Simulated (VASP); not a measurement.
**What a change does: geometry relaxation on GaAs**

System: GaAs (2 atoms in the cell).
Method of the first run: Kohn-Sham DFT of a periodic cell, PBE, VASP PAW PBE potentials, recommended, no spin polarisation (VASP 6.6.1).

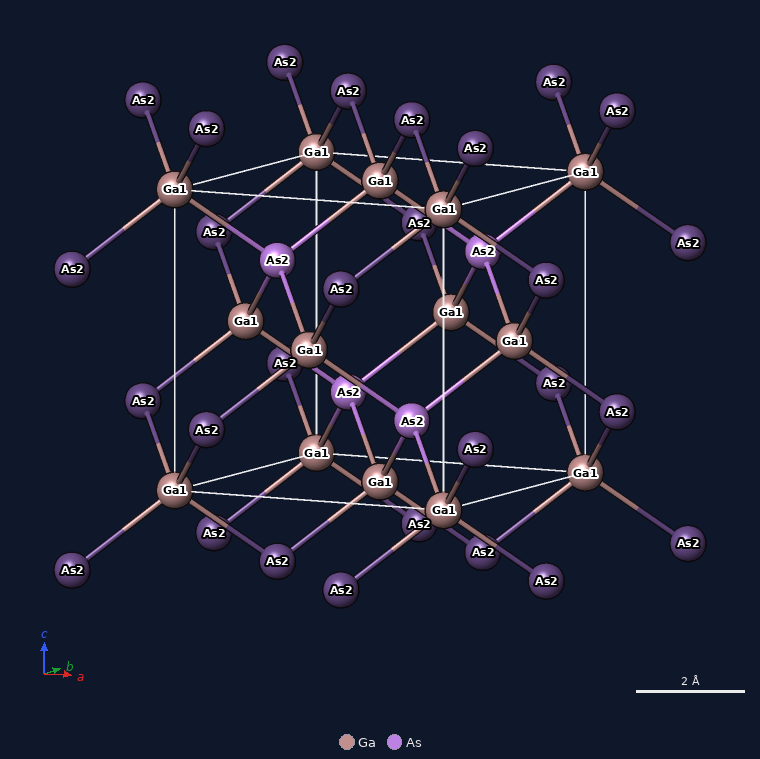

Fig. 1: The starting structure (ball-and-stick view of the cell 4 times as large as that of the calculation, set on its symmetry axes, seen slightly off an axis; neighbours outside the cell are drawn fainter; atoms are numbered from 1 in the order of the input). Near neighbours in the crystal (not all of them lie inside the picture): Ga has 4 As at 2.45 Å; As has 4 Ga at 2.45 Å.

## INCAR, the first run
```
PREC = Accurate ; ENCUT = 520
EDIFF = 1E-6 ; ISMEAR = 0
SIGMA = 0.03 ; LREAL = F
LASPH = T ; NELM = 80
ALGO = Fast ; ISIF = 3
LWAVE = F ; LCHARG = F
GGA = PE ; IBRION = 2
NSW = 40 ; EDIFFG = -0.005
```

## KPOINTS, the first run
```
regular mesh
0
Gamma
  8 8 8
```

## POSCAR, the first run
```
GaAs
1.0
    0.0000000000      2.8265000000      2.8265000000
    2.8265000000      0.0000000000      2.8265000000
    2.8265000000      2.8265000000      0.0000000000
Ga As
1 1
Direct
    0.0000000000      0.0000000000      0.0000000000
    0.2500000000      0.2500000000      0.2500000000
```

Command:
```bash
cat potpaw_PBE.64/Ga_d/POTCAR potpaw_PBE.64/As/POTCAR > POTCAR
mpirun -np 1 vasp_std > vasp.out
```

Hardware: 1 thread of Intel Xeon (Emerald Rapids), 450 GiB of memory available, shared host.

## OSZICAR and lines of OUTCAR (the first run)
```
N       E                     dE             d eps       ncg     rms          rms(c)
DAV:   1     0.795316774330E+02    0.79532E+02   -0.91357E+03   754   0.185E+03
DAV:   2    -0.210754139043E+01   -0.81639E+02   -0.79172E+02   809   0.321E+02
DAV:   3    -0.830074270816E+01   -0.61932E+01   -0.61413E+01   974   0.741E+01
DAV:   4    -0.840543845888E+01   -0.10470E+00   -0.10465E+00   828   0.108E+01
DAV:   5    -0.840725181817E+01   -0.18134E-02   -0.18133E-02   949   0.127E+00    0.290E+00
RMM:   6    -0.826488011208E+01    0.14237E+00   -0.20235E-01   852   0.454E+00    0.171E+00
RMM:   7    -0.824595380209E+01    0.18926E-01   -0.10410E-01   787   0.182E+00    0.596E-01
[...]
RMM:   5    -0.827112206843E+01    0.21026E-05   -0.51448E-06   675   0.278E-02    0.281E-03
RMM:   6    -0.827112162284E+01    0.44558E-06   -0.16146E-06   513   0.195E-02
   4 F= -.82711216E+01 E0= -.82711210E+01  d E =-.243770E-01
       N       E                     dE             d eps       ncg     rms          rms(c)
DAV:   1    -0.827137264092E+01   -0.25057E-03   -0.28952E-03   989   0.106E+00    0.838E-02
RMM:   2    -0.827120683797E+01    0.16580E-03   -0.28753E-04   835   0.243E-01    0.390E-02
RMM:   3    -0.827116664099E+01    0.40197E-04   -0.71804E-05   783   0.112E-01    0.783E-03
RMM:   4    -0.827116395479E+01    0.26862E-05   -0.10085E-05   748   0.306E-02    0.380E-03
RMM:   5    -0.827116365566E+01    0.29914E-06   -0.13051E-06   503   0.146E-02
   5 F= -.82711637E+01 E0= -.82711633E+01  d E =-.244191E-01
[... from OUTCAR:]
  free energy    TOTEN  =        -8.27116366 eV
  energy without entropy =       -8.27116301  energy(sigma->0) =       -8.27116333
 E-fermi :   3.5312     XC(G=0):  -9.3557     alpha+bet : -9.2449
  free  energy   TOTEN  =        -8.2711636557 eV
  energy  without entropy=       -8.2711630094  energy(sigma->0) =       -8.27116333
```

For the second run the input was changed thus:
```diff
-GGA = PE ; IBRION = 2
+GGA = PS ; IBRION = 2
```

How does the second run compare with the first run?

The total energies belong to different methods, so their difference says nothing on which is more stable or more accurate. The gap on the mesh goes from 0.14 to 0.42 eV. The volume per atom goes from 23.79 to 22.70 Å³. The functional changes from PBE to PBEsol. The SCF takes 26 iterations over all geometry steps against 43.

## OSZICAR and lines of OUTCAR (the second run)
```
N       E                     dE             d eps       ncg     rms          rms(c)
DAV:   1     0.784687178181E+02    0.78469E+02   -0.91210E+03   754   0.185E+03
DAV:   2    -0.300387882507E+01   -0.81473E+02   -0.78996E+02   809   0.319E+02
DAV:   3    -0.918122233861E+01   -0.61773E+01   -0.61248E+01   974   0.740E+01
DAV:   4    -0.928591740847E+01   -0.10470E+00   -0.10465E+00   833   0.108E+01
DAV:   5    -0.928772263866E+01   -0.18052E-02   -0.18051E-02   949   0.126E+00    0.294E+00
RMM:   6    -0.912025412078E+01    0.16747E+00   -0.22418E-01   849   0.522E+00    0.170E+00
RMM:   7    -0.908898069263E+01    0.31273E-01   -0.98497E-02   805   0.197E+00    0.575E-01
[...]
RMM:   7    -0.908742479730E+01   -0.25763E-06   -0.24309E-06   535   0.191E-02
   2 F= -.90874248E+01 E0= -.90874248E+01  d E =-.202004E-03
       N       E                     dE             d eps       ncg     rms          rms(c)
DAV:   1    -0.908859172402E+01   -0.11672E-02   -0.14824E-02   999   0.249E+00    0.191E-01
RMM:   2    -0.908771961285E+01    0.87211E-03   -0.15204E-03   835   0.566E-01    0.879E-02
RMM:   3    -0.908750983440E+01    0.20978E-03   -0.34732E-04   784   0.248E-01    0.186E-02
RMM:   4    -0.908749326893E+01    0.16565E-04   -0.52394E-05   847   0.695E-02    0.906E-03
RMM:   5    -0.908749142766E+01    0.18413E-05   -0.66434E-06   771   0.306E-02    0.359E-03
RMM:   6    -0.908749106838E+01    0.35928E-06   -0.16435E-06   514   0.196E-02
   3 F= -.90874911E+01 E0= -.90874911E+01  d E =-.268275E-03
[... from OUTCAR:]
  free energy    TOTEN  =        -9.08749107 eV
  energy without entropy =       -9.08749107  energy(sigma->0) =       -9.08749107
 E-fermi :   3.9360     XC(G=0):  -9.7508     alpha+bet : -9.6906
  free  energy   TOTEN  =        -9.0874910684 eV
  energy  without entropy=       -9.0874910684  energy(sigma->0) =       -9.08749107
```

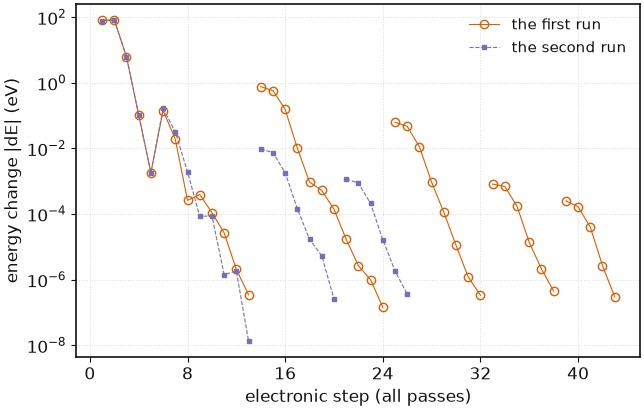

Fig. 2: Convergence of the two runs: energy change |dE| against the electronic step. A break in a curve parts two SCF passes. The first run takes 43 steps in all, and the second run takes 26.

## The two runs side by side

```tsv
quantity	the first run	the second run
outcome	converged	converged
free energy per atom (eV)	−4.1356	−4.5437
gap on the mesh (eV)	0.14	0.42
pressure (GPa)	0.00	0.00
volume per atom (Å³)	23.79	22.70
largest force (eV/Å)	0.000	0.000
SCF iterations	43	26
irreducible k-points	29	29
```

For the first run: The volume changed by more than 5 % on the plane waves of the start, so the result carries a basis error; a second relaxation from the end is advised.

Wall-clock times with 2 atoms in the input: PBEsol cell relaxation, 56 s; PBE cell relaxation, 68 s. They ran on one MPI rank of Intel Xeon Platinum 8559C (Emerald Rapids). Each time covers all that its run computed. The machines were shared with other jobs, which can slow a run.
